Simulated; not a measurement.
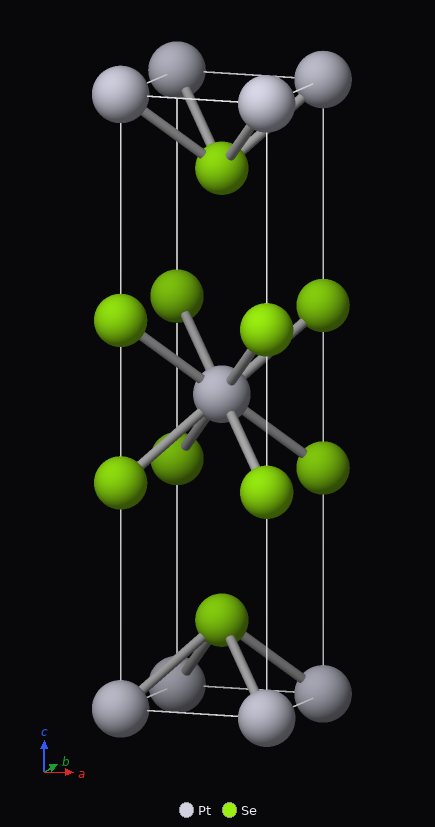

The structure above is drawn in ball-and-stick style and viewed slightly off an axis. Thin lines show the conventional unit cell, with boundary atoms drawn in all their periodic places.

Bonds shown: Pt–Se up to 3.33 Å (cut-off distances).

> What is the chemical formula?

PtSe2. The cell holds 2 Pt, 4 Se, counting shared atoms by their share.

> Lattice type?

Body-centred tetragonal.

> What does the coordination shell of Pt look like?

Each Pt has eight Se in a cubic arrangement.

> Describe the bonded network.

The contacts within bonding distance build PtSe2 layers parallel to (001).

The cell started as a textbook structure type filled with these elements (whether it is the usual form wasn't checked). Relaxation method: unnamed code, DFT PBE, scalar-relativistic, plane waves, PAW.

Timing: the PBE cell relaxation behind this (3 atoms in its input) took 3.5 min on one thread (processor not recorded). The program was a development build.
